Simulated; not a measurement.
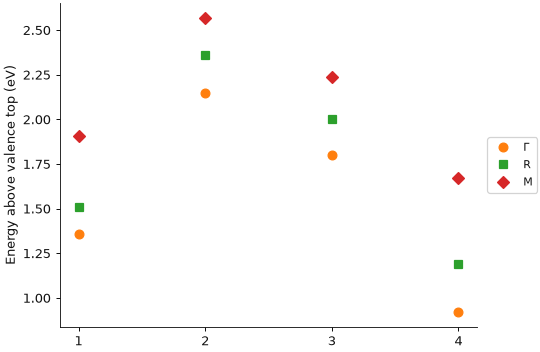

Lowest conduction level at each named k point, counted from the valence-band top at Γ, by several methods on one cell of InGaP₂ (ordered alloy on zincblende lattice), space group P-4m2, 4 atoms in the cell, relaxed with r2SCAN; a = 4.004 Å, c = 5.713 Å (tetragonal axes). All runs are without spin-orbit coupling and carry no moments.

**Which column is which method? They are PBE, G0W0@PBE0, G0W0@r2SCAN and r2SCAN.**

1 is r2SCAN; 2 is G0W0@PBE0; 3 is G0W0@r2SCAN; 4 is PBE.

```
     method  program  Γ (eV)  R (eV)  M (eV)
        PBE  unnamed    0.92    1.19    1.67
     r2SCAN  unnamed    1.36    1.51    1.91
G0W0@r2SCAN  unnamed    1.80    2.00    2.24
  G0W0@PBE0  unnamed    2.15    2.36    2.57
```

**Do the methods agree on which of these conduction levels is lowest?**

Yes: all put it at Γ.

Settings. PBE: built-in PAW set, 6×6×4 k mesh, 420 eV cutoff, Fermi-Dirac smearing of 0.02 eV. r2SCAN: built-in PAW set, 6×6×4 k mesh, 500 eV cutoff, fixed occupations. G0W0@r2SCAN: r2SCAN, built-in PAW set, 4×4×4 k mesh, 500 eV cutoff, fixed occupations, G0W0 with empty bands 502, screening cutoff 180 eV and frequency treatment contour deformation. G0W0@PBE0: PBE0, built-in PAW set, 4×4×4 k mesh, 420 eV cutoff, fixed occupations, G0W0 with empty bands 502, screening cutoff 180 eV and frequency treatment contour deformation.

These are four of the 8 methods that were run on this cell. Spin-orbit coupling is left out, which matters for In. The cell was built by a generator and needn't be a form met in nature. r2SCAN, G0W0@r2SCAN and G0W0@PBE0: the PAW data sets were made with another functional. LDA, GGA and most meta-GGA functionals understate gaps. G0W0@r2SCAN and G0W0@PBE0: the filled d shell of Ga and In makes GW gaps converge slowly, so they lie under their value at the basis limit. G0W0@r2SCAN and G0W0@PBE0: the k mesh is thin for GW. The GW values are at finite bands, cutoffs and mesh, short of the basis limit.

Time and hardware: 4 timed runs behind this (inputs of 4 atoms) took 8 to 44 s of wall time each, on 2 threads of AMD EPYC 7R13 (Zen 3) or Arm Neoverse V1, plus one NVIDIA H100 GPU for 2 of the runs. Among them: PBE band structure, 8 s on 2 threads; r2SCAN single point, 11 s on 2 threads. The times give a sense of scale, and aren't a controlled comparison. The hosts were shared, and the program was a development build.
